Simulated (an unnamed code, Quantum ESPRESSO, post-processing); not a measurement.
# honeycomb CdS, layer by layer, part 5 of 7

Wanted: polarisability and band edges of honeycomb CdS, layer by layer.

Quantum ESPRESSO 7.5; plane-wave DFT, PBE, SG15 norm-conserving pseudopotentials; geometry by the unnamed code with PAW datasets.

So far. Step 7 (Bands along a path, 1 layer: no field): Along this path the valence top lies at Γ and the conduction bottom at Γ. Step 13 (Potential by pp.x, 2 layers): The slope in the vacuum is 0.100 eV/Å for an applied 0.10 V/Å, as it should be.

## Step 14: Band structure, 2 layers: no field

File n2.f0.bands.in:

```
&control
  prefix = 'n2.f0.bands'
  outdir = './out'
  pseudo_dir = './pseudo'
  calculation = 'bands'
  tefield = .true.
  dipfield = .true.
/
&system
  ibrav = 0
  nat = 4
  ntyp = 2
  ecutwfc = 60
  ecutrho = 240
  occupations = 'smearing'
  smearing = 'fd'
  degauss = 0.004
  edir = 3
  emaxpos = 0.97
  eopreg = 0.04
  eamp = 0.0
  nbnd = 30
/
&electrons
  conv_thr = 1e-07
  mixing_beta = 0.4
  electron_maxstep = 120
  mixing_mode = 'local-TF'
/
ATOMIC_SPECIES
  S   32.0600  S_ONCV_PBE-1.2.upf
  Cd  112.4140  Cd_ONCV_PBE-1.2.upf
CELL_PARAMETERS angstrom
  4.27903949911873 0.00000000000000 0.00000000000000
  -2.13951974955936 3.70575691003386 -0.00000000000000
  0.00000000000000 0.00000000000000 20.30000000000000
ATOMIC_POSITIONS crystal
  S   0.666666666667 0.333333333333 0.419849959515
  Cd  0.333333333333 0.666666666667 0.442452099940
  S   0.333333333333 0.666666666667 0.580147193822
  Cd  0.666666666667 0.333333333333 0.557550746723
K_POINTS crystal_b
4
  0.0000000000 0.0000000000 0.0000000000 12
  0.5000000000 0.0000000000 0.0000000000 12
  0.3333333333 0.3333333333 0.0000000000 12
  0.0000000000 0.0000000000 0.0000000000 1
```

Command:

```sh
$ cp -r out/n2.f0.save out/n2.f0.bands.save
$ cp out/n2.f0.xml out/n2.f0.bands.xml
$ OMP_NUM_THREADS=1 mpirun -n 4 pw.x -nk 4 -in n2.f0.bands.in > n2.f0.bands.out
```

Log:

```text
[banner, memory and clock lines left out]
Program PWSCF v.7.5 starts

          URL

     Presently no symmetry can be used with electric field

     Atomic positions and unit cell read from directory:
     ./out/n2.f0.bands.save/

     G-vector sticks info

     bravais-lattice index     =            0
     lattice parameter (alat)  =       8.0862  a.u.
     unit-cell volume          =    2172.2803 (a.u.)^3
     number of atoms/cell      =            4
     number of atomic types    =            2
     number of electrons       =        52.00
     number of Kohn-Sham states=           30
     kinetic-energy cutoff     =      60.0000  Ry
     charge density cutoff     =     240.0000  Ry
     Exchange-correlation= PBE
                           (   1   4   3   4   0   0   0)

     celldm(1)=   8.086213  celldm(2)=   0.000000  celldm(3)=   0.000000
     celldm(4)=   0.000000  celldm(5)=   0.000000  celldm(6)=   0.000000

     crystal axes: (cart. coord. in units of alat)
               a(1) = (   1.000000   0.000000   0.000000 )
               a(2) = (  -0.500000   0.866025  -0.000000 )
               a(3) = (   0.000000   0.000000   4.744055 )

     reciprocal axes: (cart. coord. in units 2 pi/alat)
               b(1) = (  1.000000  0.577350 -0.000000 )
               b(2) = (  0.000000  1.154701  0.000000 )
               b(3) = ( -0.000000  0.000000  0.210790 )

     PseudoPot. # 1 for S  read from file:
     ./pseudo/S_ONCV_PBE-1.2.upf
     Pseudo is Norm-conserving, Zval =  6.0
     Generated using ONCVPSP code by D. R. Hamann
     Using radial grid of  602 points,  4 beta functions with:
                l(1) =   0
                l(2) =   0
                l(3) =   1
                l(4) =   1

     PseudoPot. # 2 for Cd read from file:
     ./pseudo/Cd_ONCV_PBE-1.2.upf
     Pseudo is Norm-conserving, Zval = 20.0
     Generated using ONCVPSP code by D. R. Hamann
     Using radial grid of  602 points,  6 beta functions with:
                l(1) =   0
                l(2) =   0
                l(3) =   1
                l(4) =   1
                l(5) =   2
                l(6) =   2

     atomic species   valence    mass     pseudopotential
     S                 6.00    32.06000     S ( 1.00)
     Cd               20.00   112.41400     Cd( 1.00)

     No symmetry found

   Cartesian axes

     site n.     atom                  positions (alat units)
         1        S      tau(   1) = (   0.5000000   0.2886751   1.9917914  )
         2        Cd     tau(   2) = (  -0.0000000   0.5773503   2.0990172  )
         3        S      tau(   3) = (  -0.0000000   0.5773503   2.7522504  )
         4        Cd     tau(   4) = (   0.5000000   0.2886751   2.6450516  )

     number of k points=    37  Fermi-Dirac smearing, width (Ry)=  0.0040
                       cart. coord. in units 2pi/alat
        k(    1) = (   0.0000000   0.0000000   0.0000000), wk =   0.0540541
        k(    2) = (   0.0416667   0.0240563   0.0000000), wk =   0.0540541
        k(    3) = (   0.0833333   0.0481125   0.0000000), wk =   0.0540541
        k(    4) = (   0.1250000   0.0721688   0.0000000), wk =   0.0540541
        k(    5) = (   0.1666667   0.0962250   0.0000000), wk =   0.0540541
        k(    6) = (   0.2083333   0.1202813   0.0000000), wk =   0.0540541
        k(    7) = (   0.2500000   0.1443376   0.0000000), wk =   0.0540541
        k(    8) = (   0.2916667   0.1683938   0.0000000), wk =   0.0540541
        k(    9) = (   0.3333333   0.1924501   0.0000000), wk =   0.0540541
        k(   10) = (   0.3750000   0.2165064   0.0000000), wk =   0.0540541
        k(   11) = (   0.4166667   0.2405626   0.0000000), wk =   0.0540541
        k(   12) = (   0.4583333   0.2646189   0.0000000), wk =   0.0540541
        k(   13) = (   0.5000000   0.2886751   0.0000000), wk =   0.0540541
        k(   14) = (   0.4861111   0.3127314   0.0000000), wk =   0.0540541
        k(   15) = (   0.4722222   0.3367877   0.0000000), wk =   0.0540541
        k(   16) = (   0.4583333   0.3608439   0.0000000), wk =   0.0540541
        k(   17) = (   0.4444444   0.3849002   0.0000000), wk =   0.0540541
        k(   18) = (   0.4305556   0.4089564   0.0000000), wk =   0.0540541
        k(   19) = (   0.4166667   0.4330127   0.0000000), wk =   0.0540541
        k(   20) = (   0.4027778   0.4570690   0.0000000), wk =   0.0540541
        k(   21) = (   0.3888889   0.4811252   0.0000000), wk =   0.0540541
        k(   22) = (   0.3750000   0.5051815   0.0000000), wk =   0.0540541
        k(   23) = (   0.3611111   0.5292377   0.0000000), wk =   0.0540541
        k(   24) = (   0.3472222   0.5532940   0.0000000), wk =   0.0540541
        k(   25) = (   0.3333333   0.5773503   0.0000000), wk =   0.0540541
        k(   26) = (   0.3055556   0.5292377   0.0000000), wk =   0.0540541
        k(   27) = (   0.2777778   0.4811252   0.0000000), wk =   0.0540541
        k(   28) = (   0.2500000   0.4330127   0.0000000), wk =   0.0540541
        k(   29) = (   0.2222222   0.3849002   0.0000000), wk =   0.0540541
        k(   30) = (   0.1944444   0.3367877   0.0000000), wk =   0.0540541
        k(   31) = (   0.1666667   0.2886751   0.0000000), wk =   0.0540541
        k(   32) = (   0.1388889   0.2405626   0.0000000), wk =   0.0540541
        k(   33) = (   0.1111111   0.1924501   0.0000000), wk =   0.0540541
        k(   34) = (   0.0833333   0.1443376   0.0000000), wk =   0.0540541
        k(   35) = (   0.0555556   0.0962250   0.0000000), wk =   0.0540541
        k(   36) = (   0.0277778   0.0481125   0.0000000), wk =   0.0540541
        k(   37) = (   0.0000000   0.0000000   0.0000000), wk =   0.0540541

     Dense  grid:   136365 G-vectors     FFT dimensions: (  40,  40, 192)

     The potential is recalculated from file :
     ./out/n2.f0.bands.save/charge-density

     Adding external electric field

     Computed dipole along edir(3) :
        Dipole                0.0001 Ry au,          0.0002 Debye
        Dipole field          0.0000 Ry au,

        Potential amp.       -0.0000 Ry
        Total length         36.8270 bohr

     Starting wfcs are random

     Band Structure Calculation
     Davidson diagonalization with overlap

     ethr =  1.92E-10,  avg # of iterations = 48.6

     End of band structure calculation

          k = 0.0000 0.0000 0.0000 ( 16979 PWs)   bands (ev):

  -103.2261-103.2257 -64.2853 -64.2853 -64.2834 -64.2834 -64.2635 -64.2597
   -13.8534 -13.5726  -9.6213  -9.6213  -9.5417  -9.5417  -9.1766  -9.1766
    -8.9884  -8.8923  -8.8923  -8.8439  -4.9312  -2.4076  -2.4076  -2.2452
    -1.9376  -1.9376  -0.0650   0.3046   3.6044   3.9072

          k = 0.0417 0.0241 0.0000 ( 16967 PWs)   bands (ev):

[...]
-2.9006  -2.2804   1.6602   2.0240   3.0774   4.0315

          k = 0.4722 0.3368 0.0000 ( 17066 PWs)   bands (ev):

  -103.2261-103.2258 -64.2856 -64.2852 -64.2842 -64.2833 -64.2621 -64.2609
   -13.4667 -13.3831  -9.3315  -9.3157  -9.3104  -9.2489  -9.2033  -9.1781
    -9.1185  -8.8953  -8.7969  -8.7233  -5.8135  -5.4050  -3.7544  -3.2494
    -2.9275  -2.2857   1.7511   2.0828   3.0859   4.0411

          k = 0.4583 0.3608 0.0000 ( 17084 PWs)   bands (ev):

  -103.2261-103.2258 -64.2856 -64.2852 -64.2842 -64.2833 -64.2621 -64.2609
   -13.4626 -13.3823  -9.3293  -9.3134  -9.3121  -9.2521  -9.2049  -9.1750
    -9.1198  -8.9006  -8.7794  -8.7176  -5.7968  -5.4041  -3.8476  -3.2618
    -2.9607  -2.2951   1.8962   2.1752   3.0995   4.0565

          k = 0.4444 0.3849 0.0000 ( 17078 PWs)   bands (ev):

  -103.2261-103.2258 -64.2856 -64.2851 -64.2843 -64.2833 -64.2621 -64.2609
   -13.4571 -13.3813  -9.3265  -9.3165  -9.3070  -9.2559  -9.2079  -9.1707
    -9.1217  -8.9072  -8.7572  -8.7101  -5.7738  -5.4035  -3.9664  -3.2943
    -2.9838  -2.3093   2.0869   2.2936   3.1175   4.0765

          k = 0.4306 0.4090 0.0000 ( 17068 PWs)   bands (ev):

  -103.2260-103.2258 -64.2856 -64.2851 -64.2843 -64.2833 -64.2620 -64.2610
   -13.4503 -13.3803  -9.3251  -9.3173  -9.3002  -9.2598  -9.2121  -9.1655
    -9.1241  -8.9148  -8.7319  -8.7013  -5.7446  -5.4039  -4.1019  -3.3526
    -2.9849  -2.3290   2.3132   2.4288   3.1389   4.0995

          k = 0.4167 0.4330 0.0000 ( 17052 PWs)   bands (ev):

  -103.2260-103.2258 -64.2857 -64.2850 -64.2843 -64.2833 -64.2620 -64.2610
   -13.4426 -13.3795  -9.3268  -9.3137  -9.2919  -9.2635  -9.2175  -9.1601
    -9.1269  -8.9227  -8.7057  -8.6915  -5.7098  -5.4062  -4.2454  -3.4296
    -2.9645  -2.3545   2.5633   2.5707   3.1632   4.1224

          k = 0.4028 0.4571 0.0000 ( 17074 PWs)   bands (ev):

  -103.2260-103.2258 -64.2857 -64.2850 -64.2844 -64.2833 -64.2619 -64.2611
   -13.4342 -13.3792  -9.3289  -9.3080  -9.2824  -9.2668  -9.2238  -9.1549
    -9.1301  -8.9305  -8.6812  -8.6803  -5.6704  -5.4112  -4.3886  -3.5131
    -2.9288  -2.3862   2.7095   2.8215   3.1925   4.1414

          k = 0.3889 0.4811 0.0000 ( 17100 PWs)   bands (ev):

  -103.2260-103.2258 -64.2857 -64.2850 -64.2844 -64.2833 -64.2618 -64.2611
   -13.4253 -13.3795  -9.3303  -9.3013  -9.2724  -9.2694  -9.2308  -9.1503
    -9.1334  -8.9377  -8.6705  -8.6577  -5.6278  -5.4199  -4.5234  -3.5926
    -2.8824  -2.4243   2.8364   3.0493   3.2513   4.1513

          k = 0.3750 0.5052 0.0000 ( 17068 PWs)   bands (ev):

  -103.2260-103.2258 -64.2857 -64.2849 -64.2844 -64.2833 -64.2618 -64.2612
   -13.4164 -13.3807  -9.3309  -9.2941  -9.2711  -9.2626  -9.2384  -9.1465
    -9.1367  -8.9440  -8.6597  -8.6397  -5.5843  -5.4325  -4.6416  -3.6608
    -2.8285  -2.4689   2.9448   3.1462   3.4257   4.1469

          k = 0.3611 0.5292 0.0000 ( 17094 PWs)   bands (ev):

  -103.2260-103.2258 -64.2857 -64.2849 -64.2845 -64.2833 -64.2617 -64.2613
   -13.4078 -13.3832  -9.3309  -9.2871  -9.2715  -9.2544  -9.2463  -9.1436
    -9.1394  -8.9490  -8.6491  -8.6280  -5.5437  -5.4490  -4.7349  -3.7123
    -2.7692  -2.5199   3.0306   3.1624   3.6526   4.1240

          k = 0.3472 0.5533 0.0000 ( 17076 PWs)   bands (ev):

  -103.2260-103.2258 -64.2857 -64.2848 -64.2845 -64.2833 -64.2616 -64.2613
   -13.3998 -13.3871  -9.3306  -9.2821  -9.2690  -9.2548  -9.2483  -9.1418
    -9.1412  -8.9522  -8.6387  -8.6241  -5.5102  -5.4679  -4.7949  -3.7441
    -2.7061  -2.5772   3.0929   3.1549   3.8641   4.0809

          k = 0.3333 0.5774 0.0000 ( 17112 PWs)   bands (ev):

  -103.2260-103.2258 -64.2857 -64.2848 -64.2845 -64.2833 -64.2616 -64.2614
   -13.3929 -13.3925  -9.3304  -9.2807  -9.2626  -9.2626  -9.2463  -9.1415
    -9.1414  -8.9533  -8.6291  -8.6288  -5.4870  -5.4868  -4.8155  -3.7547
    -2.6407  -2.6405   3.1324   3.1325   4.0183   4.0188

          k = 0.3056 0.5292 0.0000 ( 17090 PWs)   bands (ev):

  -103.2260-103.2258 -64.2857 -64.2849 -64.2845 -64.2833 -64.2617 -64.2613
   -13.4098 -13.3824  -9.3324  -9.2829  -9.2773  -9.2545  -9.2450  -9.1485
    -9.1365  -8.9488  -8.6660  -8.6120  -5.5118  -5.4605  -4.7416  -3.7142
    -2.7832  -2.5077   3.0510   3.1539   3.8493   3.8931

          k = 0.2778 0.4811 0.0000 ( 17094 PWs)   bands (ev):

  -103.2260-103.2258 -64.2857 -64.2850 -64.2844 -64.2833 -64.2619 -64.2611
   -13.4360 -13.3791  -9.3429  -9.2891  -9.2841  -9.2767  -9.2269  -9.1713
    -9.1267  -8.9372  -8.7333  -8.6005  -5.4941  -5.4147  -4.5601  -3.6021
    -2.9409  -2.3801   2.9253   3.1146   3.6497   3.7363

          k = 0.2500 0.4330 0.0000 ( 17102 PWs)   bands (ev):

  -103.2261-103.2258 -64.2857 -64.2850 -64.2843 -64.2833 -64.2621 -64.2609
   -13.4717 -13.3838  -9.3657  -9.3090  -9.2964  -9.2789  -9.2124  -9.2113
    -9.1204  -8.9234  -8.8118  -8.5975  -5.4088  -5.3156  -4.3189  -3.4355
    -3.1019  -2.2663   2.7500   3.0135   3.4658   3.6230

          k = 0.2222 0.3849 0.0000 ( 17080 PWs)   bands (ev):

  -103.2261-103.2258 -64.2856 -64.2851 -64.2841 -64.2833 -64.2624 -64.2607
   -13.5165 -13.3968  -9.3979  -9.3477  -9.2990  -9.2690  -9.2638  -9.2138
    -9.1215  -8.9115  -8.8739  -8.6056  -5.2428  -5.1663  -4.0457  -3.2470
    -3.2310  -2.1728   2.5156   2.8237   3.3522   3.5557

          k = 0.1944 0.3368 0.0000 ( 17076 PWs)   bands (ev):

  -103.2261-103.2257 -64.2856 -64.2852 -64.2840 -64.2833 -64.2626 -64.2605
   -13.5686 -13.4174  -9.4355  -9.3913  -9.3253  -9.2922  -9.2729  -9.2367
    -9.1140  -8.9035  -8.9028  -8.6253  -4.9952  -4.9939  -3.7636  -3.3418
    -3.0041  -2.1030   2.2223   2.5503   3.3181   3.5338

          k = 0.1667 0.2887 0.0000 ( 17050 PWs)   bands (ev):

  -103.2261-103.2257 -64.2855 -64.2852 -64.2839 -64.2833 -64.2628 -64.2603
   -13.6253 -13.4439  -9.4755  -9.4389  -9.3809  -9.3308  -9.2826  -9.2292
    -9.0938  -8.9107  -8.8971  -8.6551  -4.8452  -4.6738  -3.5175  -3.3120
    -2.7698  -2.0575   1.8821   2.2237   3.3386   3.5611

          k = 0.1389 0.2406 0.0000 ( 17036 PWs)   bands (ev):

  -103.2261-103.2257 -64.2854 -64.2853 -64.2837 -64.2833 -64.2630 -64.2601
   -13.6831 -13.4737  -9.5152  -9.4880  -9.4293  -9.3955  -9.2667  -9.2148
    -9.0684  -8.9095  -8.8938  -8.6921  -4.7692  -4.2924  -3.3294  -3.1063
    -2.5429  -2.0343   1.5111   1.8612   3.3953   3.6446

          k = 0.1111 0.1925 0.0000 ( 17000 PWs)   bands (ev):

  -103.2261-103.2257 -64.2854 -64.2853 -64.2836 -64.2833 -64.2632 -64.2600
   -13.7378 -13.5040  -9.5517  -9.5339  -9.4688  -9.4497  -9.2461  -9.2015
    -9.0424  -8.9059  -8.8921  -8.7329  -4.7732  -3.8684  -3.0770  -2.8618
    -2.3374  -2.0305   1.1231   1.4735   3.4702   3.7875

          k = 0.0833 0.1443 0.0000 ( 16988 PWs)   bands (ev):

  -103.2261-103.2257 -64.2853 -64.2853 -64.2835 -64.2833 -64.2633 -64.2599
   -13.7853 -13.5315  -9.5819  -9.5717  -9.5000  -9.4908  -9.2230  -9.1907
    -9.0193  -8.9018  -8.8916  -8.7735  -4.8210  -3.4244  -2.7743  -2.6263
    -2.1661  -2.0442   0.7314   1.0765   3.5396   3.9709

          k = 0.0556 0.0962 0.0000 ( 16986 PWs)   bands (ev):

  -103.2261-103.2257 -64.2853 -64.2853 -64.2834 -64.2834 -64.2634 -64.2598
   -13.8222 -13.5535  -9.6039  -9.5992  -9.5229  -9.5193  -9.2004  -9.1829
    -9.0020  -8.8975  -8.8917  -8.8093  -4.8762  -2.9921  -2.5528  -2.3406
    -2.0798  -2.0386   0.3593   0.7032   3.5834   3.9922

          k = 0.0278 0.0481 0.0000 ( 16952 PWs)   bands (ev):

  -103.2261-103.2257 -64.2853 -64.2853 -64.2834 -64.2834 -64.2635 -64.2598
   -13.8455 -13.5677  -9.6170  -9.6158  -9.5369  -9.5361  -9.1832  -9.1782
    -8.9917  -8.8938  -8.8921  -8.8346  -4.9166  -2.6188  -2.4427  -2.1513
    -2.0593  -1.9625   0.0596   0.4165   3.6008   3.9301

          k = 0.0000 0.0000 0.0000 ( 16979 PWs)   bands (ev):

  -103.2261-103.2257 -64.2853 -64.2853 -64.2834 -64.2834 -64.2635 -64.2597
   -13.8534 -13.5726  -9.6213  -9.6213  -9.5417  -9.5417  -9.1766  -9.1766
    -8.9884  -8.8923  -8.8923  -8.8439  -4.9312  -2.4076  -2.4076  -2.2452
    -1.9376  -1.9376  -0.0650   0.3046   3.6044   3.9072

     XML data file, pseudopotentials, collected wavefunctions

```

Numbers from this step:

* dipole along the normal: 4.16e-5 e·Å
* valence top, on the run's zero: -1.938 eV
* conduction bottom, on the run's zero: -0.06498 eV
* gap by band count: 1.873 eV

Band numbers count within the set of bands kept for display. The electronic bands at the labelled points (eV, zero at the highest filled level of the SCF mesh; v1 is the highest filled band, c1 the lowest empty one):

```tsv
point	v4	v3	v2	v1	c1	c2	c3	c4
Γ	-0.47	-0.31	0.00	0.00	1.87	2.24	5.54	5.84
M	-1.74	-1.31	-0.95	-0.34	3.57	3.94	5.01	5.97
K	-2.88	-1.82	-0.70	-0.70	5.07	5.07	5.96	5.96
Γ	-0.47	-0.31	0.00	0.00	1.87	2.24	5.54	5.84
```

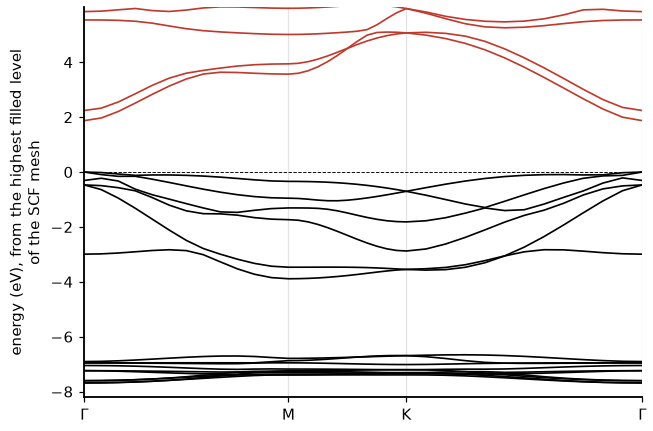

Electronic bands along the path; lines of filled and empty bands in two colours.

Along this path the valence top lies at Γ and the conduction bottom at Γ.

## Step 15: Polarisability from the dipole between 0 and 0.1 V/A, 2 layers

This step gave:

```
change of slope in the vacuum : 0.10000 eV/Å
polarisability a cell         : 6.353 Å³
sheet polarisability 4πα/A    : 5.034 Å
```

Table of change of the potential energy, second field less first by z:

```tsv
z (Å)	change of the potential energy, second field less first (eV)
0	-0.381
2	-0.562
4	-0.362
6	-0.164
8	-0.0257
10	-0.00363
12	0.0216
14	0.137
16	0.334
18	0.534
20	0.153
```

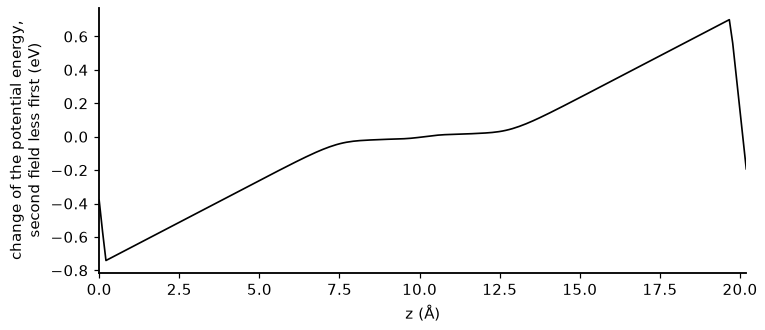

Change of the potential energy, second field less first, plotted against z.

(Part 5 of 7 ends here.)

[Logs are printed without paths, hosts, clocks, repeated set-up lines and the standing remarks that a program may print on its own settings, such as how far it seeks lower states.]

[Hosts, paths, dates, database ids (printed as entryN), source tags and the programs' standing remarks are cut or masked in the printed files.]

[Maps of the electrostatic potential energy from the unnamed code leave out the sawtooth potential of an applied field or a dipole correction, so their vacuum need not be flat; planar profiles and work functions include it.]
